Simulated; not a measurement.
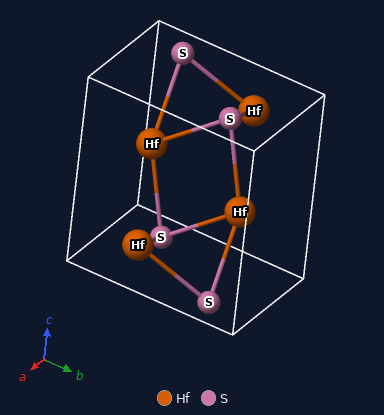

Structure drawing (ball-and-stick), viewed slightly off an axis. One simulation cell is outlined, and atoms on its boundary appear in each equivalent place.

This input was run:
```yaml
crystal:
  lattice:
    - [-3.0773266037, 3.0773266037, 2.8682544391]
    - [3.0773266037, -3.0773266037, 2.8682544391]
    - [3.0773266037, 3.0773266037, -2.8682544391]
  atoms:
    - { symbol: Hf, position: [0.1640360152, 0.6640360152, 0.8280720304] }
    - { symbol: Hf, position: [0.6640360152, 0.8359639848, 0.5] }
    - { symbol: Hf, position: [0.8359639848, 0.3359639848, 0.1719279696] }
    - { symbol: Hf, position: [0.3359639848, 0.1640360152, 0.5] }
    - { symbol: S, position: [0.75, 0.75, 0.0] }
    - { symbol: S, position: [0.25, 0.25, 0.0] }
basis:
  ecutwfc: 420
kpoints:
  mp_grid: { grid: [10, 10, 10] }
  band_path:
    path:
      - [[0.0, 0.0, 0.0], [0.0, 0.0, 0.5], [-0.5, 0.5, 0.5], [0.0, 0.0, 0.0], [0.46718417, 0.46718417, -0.46718417]]
      - [[-0.46718417, 0.53281583, 0.46718417], [-0.5, 0.5, 0.5]]
      - [[0.0, 0.0, 0.5], [0.25, 0.25, 0.25], [0.0, 0.5, 0.0], [0.0, 0.0, 0.0]]
    npoints: 14
hamiltonian:
  xc: pbe
scf:
  occupations: { method: gaussian, width: 0.1 }
  n_extra_bands: 15
output:
  forces: true
  stress: true
  eigenvalues: true
  populations: true
  dos: { projected: true, de: 0.02, nscf_kmesh: { grid: [12, 12, 12] } }
  bader: true
  write_density: true
  write_potential: true
  elf: true
  volumetric_format: npy
```
Run as:
```sh
dft run input.yaml --threads 1 --pin off --max-ram 2560MiB --backend cpu --events-out ev --progress --plain --runs-dir out
```

The calculation: DFT PBE, scalar-relativistic, plane waves, PAW, with a basis cut at 420 eV, k-point mesh 10×10×10, Gaussian smearing of 0.1 eV, no spin polarisation.

### List the Bader charges.

Hf +0.76 e; S -1.53 e.

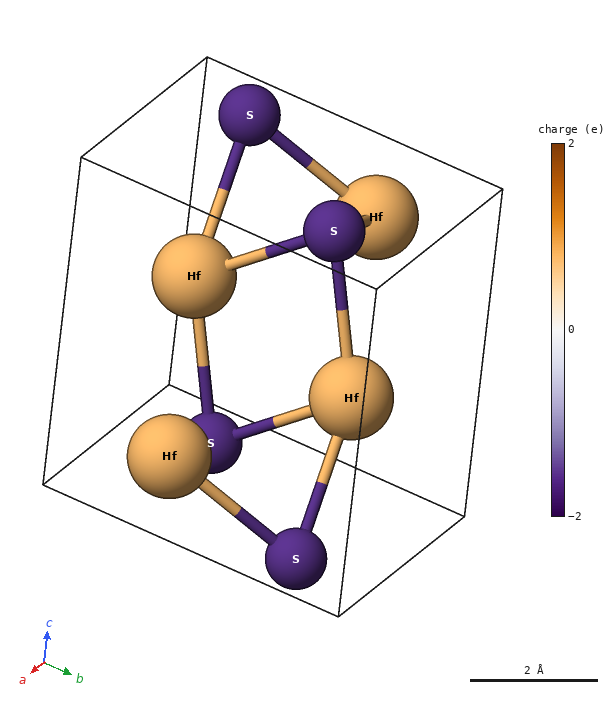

The atoms coloured by those charges.

Its origin is a structure type filled with these elements by a generator (whether the compound takes this form wasn't checked). Earlier steps of the study, as a rule a relaxation of our own, may have changed the cell and positions, so they can lie some per cent off the listed ones. It was the input of a calculation with the program.

The PBE single point behind this (6 atoms in its input) took 1.9 min (wall time) on one thread of Intel Xeon Platinum 8488C (Sapphire Rapids), with a peak memory of 1.1 GiB. The host was shared with other jobs. The program was a development build.
